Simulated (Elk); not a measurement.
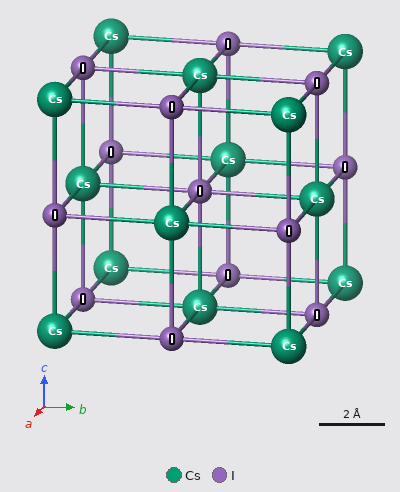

**Figure 1.** The input geometry (ball-and-stick view of the cell 2 times as large as that of the calculation, set on its symmetry axes, seen slightly off an axis). An atom can appear more than once, as a periodic image.

# Single-point calculation of CsI (part 1 of 2)

The run: single-point calculation of CsI (Fm-3m, 4 atoms in the cell). Method and program: DFT, LDA (Perdew-Wang), all-electron APW+lo, Dirac cores, scalar-relativistic bands, no spin polarisation (Elk 11.2.3 (patched build)).

It belongs to a series of runs on one base structure; here: bulk in the slab's orientation, Elk.

## The input (elk.in)
```
tasks
  0

xctype
  3

rgkmax
  7.0

gmaxvr
  12.0

lmaxapw
  8

lmaxo
  6

lmaxi
  3

nrmtscf
  1.5

nempty
  6

epspot
  1e-06

epsengy
  1e-05

maxscl
  120

lradstp
  4

swidth
  0.00073

tshift
  .false.

sppath
  './'

avec
  7.04781209360 7.04781209360 -0.00000000000
  -7.04781209360 7.04781209360 0.00000000000
  0.00000000000 0.00000000000 14.09562418722

atoms
  2
  'Cs.in'
  2
  -0.000000000000 -0.000000000000 0.000000000000   0.000 0.000 0.000
  0.500000000000 0.500000000000 0.500000000000   0.000 0.000 0.000
  'I.in'
  2
  0.500000000000 0.500000000000 0.000000000000   0.000 0.000 0.000
  0.000000000000 0.000000000000 0.500000000000   0.000 0.000 0.000

ngridk
  5 5 4
```

## Species file Cs.in
```
 'Cs'                                       : spsymb
 'caesium'                                  : spname
  -55.0000                                  : spzn
   242271.8146                              : spmass
  0.269680E-06    2.7900    71.5422    700    : rminsp, rmt, rmaxsp, nrmt
  18                                        : nstsp
   1   0   1   2.00000  T                   : nsp, lsp, ksp, occsp, spcore
   2   0   1   2.00000  T
   2   1   1   2.00000  T
   2   1   2   4.00000  T
   3   0   1   2.00000  T
   3   1   1   2.00000  T
   3   1   2   4.00000  T
   3   2   2   4.00000  T
   3   2   3   6.00000  T
   4   0   1   2.00000  T
   4   1   1   2.00000  T
   4   1   2   4.00000  T
   4   2   2   4.00000  F
   4   2   3   6.00000  F
   5   0   1   2.00000  F
   5   1   1   2.00000  F
   5   1   2   4.00000  F
   6   0   1   1.00000  F
   1                                        : apword
    0.1500   0  F                           : apwe0, apwdm, apwve
   0                                        : nlx
  7    : nlorb
   0   2                                    : lorbl, lorbord
    0.1500   0  F                           : lorbe0, lorbdm, lorbve
    0.1500   1  F
   1   2                                    : lorbl, lorbord
    0.1500   0  F                           : lorbe0, lorbdm, lorbve
    0.1500   1  F
   2   2                                    : lorbl, lorbord
    0.1500   0  F                           : lorbe0, lorbdm, lorbve
    0.1500   1  F
   2   2                                    : lorbl, lorbord
    0.1500   0  F                           : lorbe0, lorbdm, lorbve
   -2.6912   0  T
   0   2                                    : lorbl, lorbord
    0.1500   0  F                           : lorbe0, lorbdm, lorbve
   -0.9872   0  T
   1   2                                    : lorbl, lorbord
    0.1500   0  F                           : lorbe0, lorbdm, lorbve
   -0.4810   0  T
   3   2
    0.5000   0  F
    0.5000   1  F
```

## Species file I.in
```
 'I'                                        : spsymb
 'iodine'                                   : spname
  -53.0000                                  : spzn
   231332.6972                              : spmass
  0.274721E-06    2.6000    38.8784    600    : rminsp, rmt, rmaxsp, nrmt
  17                                        : nstsp
   1   0   1   2.00000  T                   : nsp, lsp, ksp, occsp, spcore
   2   0   1   2.00000  T
   2   1   1   2.00000  T
   2   1   2   4.00000  T
   3   0   1   2.00000  T
   3   1   1   2.00000  T
   3   1   2   4.00000  T
   3   2   2   4.00000  T
   3   2   3   6.00000  T
   4   0   1   2.00000  T
   4   1   1   2.00000  T
   4   1   2   4.00000  T
   4   2   2   4.00000  F
   4   2   3   6.00000  F
   5   0   1   2.00000  F
   5   1   1   2.00000  F
   5   1   2   3.00000  F
   1                                        : apword
    0.1500   0  F                           : apwe0, apwdm, apwve
   0                                        : nlx
   5                                        : nlorb
   0   2                                    : lorbl, lorbord
    0.1500   0  F                           : lorbe0, lorbdm, lorbve
    0.1500   1  F
   1   2                                    : lorbl, lorbord
    0.1500   0  F                           : lorbe0, lorbdm, lorbve
    0.1500   1  F
   2   2                                    : lorbl, lorbord
    0.1500   0  F                           : lorbe0, lorbdm, lorbve
    0.1500   1  F
   2   2                                    : lorbl, lorbord
    0.1500   0  F                           : lorbe0, lorbdm, lorbve
   -1.8184   0  T
   0   2                                    : lorbl, lorbord
    0.1500   0  F                           : lorbe0, lorbdm, lorbve
   -0.6456   0  T
```

Hardware: 2 threads of Arm Neoverse V1, 24 GiB of memory available, shared host.

Launch command:
```bash
OMP_NUM_THREADS=2 elk
```

## Standard output
```
┌─────────────────────────────────┐
│ Elk code version 11.2.3 started │
└─────────────────────────────────┘

┌──────────────────┐
│ Current task : 0 │
└──────────────────┘

Warning(gndstate): core states of species 2 leak from the muffin-tin :   0.2039293719E-03

┌──────────────────┐
│ Elk code stopped │
└──────────────────┘
```

## INFO.OUT (set-up, first and last loops)
```
┌─────────────────────────┐
│ Elk code version 11.2.3 │
└─────────────────────────┘

All units are atomic (Hartree, Bohr, etc.)

┌─────────────────────────────────────────────────┐
│ Ground-state run starting from atomic densities │
└─────────────────────────────────────────────────┘

Lattice vectors :
   7.047812094       7.047812094      -0.000000000
  -7.047812094       7.047812094       0.000000000
   0.000000000       0.000000000       14.09562419

Reciprocal lattice vectors :
  0.4457543152      0.4457543152      -0.000000000
 -0.4457543152      0.4457543152       0.000000000
   0.000000000       0.000000000      0.4457543152

Unit cell volume      :    1400.305972
Brillouin zone volume :   0.1771400097

Muffin-tin inner radius fraction :   0.1000000000E-01

Nuclei treated as point charges

Species : 1 (Cs)
 parameters loaded from : Cs.in
 name : caesium
 nuclear charge    :   -55.00000000
 electronic charge :    55.00000000
 atomic mass :    242271.8146
 muffin-tin radius :    2.790000000
 number of radial points in muffin-tin :   1049
 inner part over the whole radius :   0.9918442281E-02
 number on inner part of muffin-tin    :    757
 approximate nuclear radius :   0.9115647269E-04
 number of mesh points to nuclear radius :    395
 atomic positions (lattice), magnetic fields (Cartesian) :
  1 :   0.00000000  0.00000000  0.00000000    0.00000000  0.00000000  0.00000000
  2 :   0.50000000  0.50000000  0.50000000    0.00000000  0.00000000  0.00000000

Species : 2 (I)
 parameters loaded from : I.in
 name : iodine
 nuclear charge    :   -53.00000000
 electronic charge :    53.00000000
 atomic mass :    231332.6972
 muffin-tin radius :    2.600000000
 number of radial points in muffin-tin :    897
 inner part over the whole radius :   0.9737588427E-02
 number on inner part of muffin-tin    :    645
 approximate nuclear radius :   0.9002358621E-04
 number of mesh points to nuclear radius :    338
 atomic positions (lattice), magnetic fields (Cartesian) :
  1 :   0.50000000  0.50000000  0.00000000    0.00000000  0.00000000  0.00000000
  2 :   0.00000000  0.00000000  0.50000000    0.00000000  0.00000000  0.00000000

Total number of atoms per unit cell :    4
Total muffin-tin volume :    329.1856203
 ratio of muffin-tin to unit cell volume :   0.2350812086

Spin treatment :
 spin-unpolarised

Number of Bravais lattice symmetries :   16
Number of crystal symmetries         :   32
Crystal has inversion symmetry
Real symmetric eigensolver will be used

k-point grid :      5     5     4
k-point offset :    0.000000000       0.000000000       0.000000000
k-point set is reduced with full crystal symmetry group
Total number of k-points :       18

Muffin-tin radius times maximum |G+k| :    7.000000000
 using average radius
Maximum |G+k| for APW functions       :    2.597402597
Maximum (1/2)|G+k|²                   :    3.373250126
Maximum |G| for potential and density :    12.00000000
Constant for pseudocharge density :    8
 order of it for each species :   15  15
 order of it for pair densities of each species (exact exchange by exxq0 0: 15) :   10   9
Radial integration step length :    4

G-vector grid sizes :     40    40    54
Number of G-vectors :    40741

Maximum angular momentum used for
 APW functions            :    8
 outer part of muffin-tin :    6
 inner part of muffin-tin :    3

Total nuclear charge    :   -216.0000000
Total core charge       :    144.0000000
Total valence charge    :    72.00000000
Total excess charge     :    0.000000000
Total electronic charge :    216.0000000

Effective Wigner radius, rₛ :    1.156716312

Number of empty states         :     24
Total number of valence states :     61
Total number of core states    :    144

Third-order local-orbitals added for an l without core states : T
Total number of local-orbitals :     94

Exchange-correlation functional :      3     0     0
 Perdew-Wang/Ceperley-Alder, Phys. Rev. B 45, 13244 (1992)
 gradient requirement :    0
 local density approximation (LDA)

Smearing type :    3
 Fermi-Dirac
Smearing width :   0.7300000000E-03
Effective electronic temperature (K) :    230.5157681

Mixing type :    3
 Broyden mixing, J. Phys. A: Math. Gen. 17, L317 (1984)

Kohn-Sham potential initialised from atomic data

┌──────────────────────────────┐
│ Self-consistent loop started │
└──────────────────────────────┘

┌─────────────────┐
│ Loop number : 1 │
└─────────────────┘

Energies :
 Fermi                       :    -0.71920852286755E-01
 sum of occupied eigenvalues :     -18253.338502577
 electron kinetic            :      31646.332952847
 core electron kinetic       :      30786.090307909
 Coulomb                     :     -60717.494396958
 Coulomb potential           :     -48918.664516225
 nuclear-nuclear             :     -2348.3336120116
 electron-nuclear            :     -67849.410735409
 Hartree                     :      9480.2499504624
 Madelung                    :     -36258.162138845
 xc potential                :     -981.00693919907
 exchange                    :     -704.08114726118
 correlation                 :     -20.818748666800
 electron entropic           :    -0.17156725509948E-11
 total energy                :     -29796.061340039

Charges :
 core                        :    144.0000000
 valence                     :    72.00000000
 interstitial                :    7.865837391
 muffin-tins (core leakage)
  species : 1 (Cs)
   atom 1                    :    52.95465867     (  0.1286731260E-04)
   atom 2                    :    52.95465867     (  0.1286731260E-04)
  species : 2 (I)
   atom 1                    :    51.11242264     (  0.2069864146E-03)
   atom 2                    :    51.11242264     (  0.2069864146E-03)
 total in muffin-tins        :    208.1341626
 total calculated charge     :    215.9995747
 total charge                :    216.0000000
 error                       :   0.4252536000E-03

┌─────────────────┐
│ Loop number : 2 │
└─────────────────┘

Energies :
 Fermi                       :    -0.70807035653375E-01
 sum of occupied eigenvalues :     -18253.159174639
 electron kinetic            :      31645.326002699
 core electron kinetic       :      30785.424333141
 Coulomb                     :     -60717.507465125
 Coulomb potential           :     -48918.701075516
 nuclear-nuclear             :     -2348.3336120116
 electron-nuclear            :     -67849.399905751
 Hartree                     :      9480.2260526375
 Madelung                    :     -36258.156927367
 xc potential                :     -979.78410182132
 exchange                    :     -704.08056639449
 correlation                 :     -20.818688273845
 electron entropic           :    -0.17150121889855E-11
 total energy                :     -29797.080717095

Charges :
 core                        :    144.0000000
 valence                     :    72.00000000
 interstitial                :    7.868885991
 muffin-tins (core leakage)
  species : 1 (Cs)
   atom 1                    :    52.95544478     (  0.1286320965E-04)
   atom 2                    :    52.95544478     (  0.1286320965E-04)
  species : 2 (I)
   atom 1                    :    51.11011222     (  0.2069956610E-03)
   atom 2                    :    51.11011222     (  0.2069956610E-03)
 total in muffin-tins        :    208.1311140
 total calculated charge     :    215.9995747
 total charge                :    216.0000000
 error                       :   0.4252535470E-03

RMS change in Kohn-Sham potential (target) :   0.6654917161E-01 (  0.1000000000E-05)
Absolute change in total energy (target)   :    1.019377056     (  0.1000000000E-04)

[... loops left out ...]

┌──────────────────┐
│ Loop number : 16 │
└──────────────────┘
```
